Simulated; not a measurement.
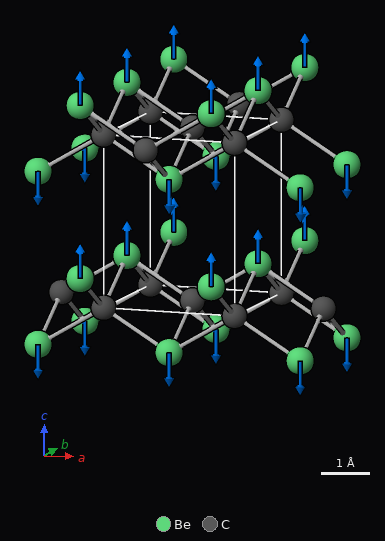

This is a relaxation of crystalline BeC (built on the litharge_129 type) (coarse preliminary run). The starting structure is drawn; blue arrows show the displacements (the part carried along by the change of the cell is left out), magnified 2 times.

A ball-and-stick model of the cell of the calculation, seen slightly off an axis.

Case: litharge type (P4/nmm, No. 129).

These are results of an electronic-structure code, DFT PBE, scalar-relativistic, plane waves, PAW, not measurements. Settings: plane-wave cutoff 420 eV; k-point mesh 6 × 6 × 6; occupations gaussian; smearing width 0.1 eV; no spin polarisation; cell and atoms relaxed; force threshold 0.04 eV/Å; at most 70 steps.

Atoms of which element are displaced furthest, and by how much?

Beryllium: up to 0.39 Å, against 0.00 Å for carbon.

What happened in the run?

After 15 accepted moves (19 points after the start) the energy has fallen by 397 meV per atom. The largest force component goes from 2.8 to 0.0068 eV/Å. The pressure goes from 24.89 to 0.05 GPa. The line search rejected the trial steps at points 8, 10 of the run, counted from 0. At 2 points the geometry stayed and the basis and grid were re-selected for the new cell (energy shift of 17.4 meV per atom at most each time). The largest moves relative to the cell, 0.39 Å, are those of Be atoms. C stays in place. Cell: a = b 2.924 → 2.448 Å (−16.3 %), c 3.694 → 4.675 Å (+26.5 %). Volume −11.3 %. Near-neighbour distances that change, for instance: C–C 2.067 → 1.731 Å, Be–C 1.700 → 1.930 Å. Bond angles that change, for instance: C–Be–C 118.6° → 78.7°, Be–C–Be 118.6° → 78.7°, Be–C–Be 105.1° → 126.7°. The space group stays P4/nmm (No. 129).

The PBE cell relaxation behind this (4 atoms in its input) needed 12 s (wall time) on one thread of Intel Xeon 6975P-C (Granite Rapids), with a peak memory of 0.34 GiB. The command was `dft run input.yaml --threads 1 --pin off --max-ram 2560MiB --backend cpu --events-out ev --progress --plain --runs-dir out`. The host was shared with other jobs. The program was a development build.
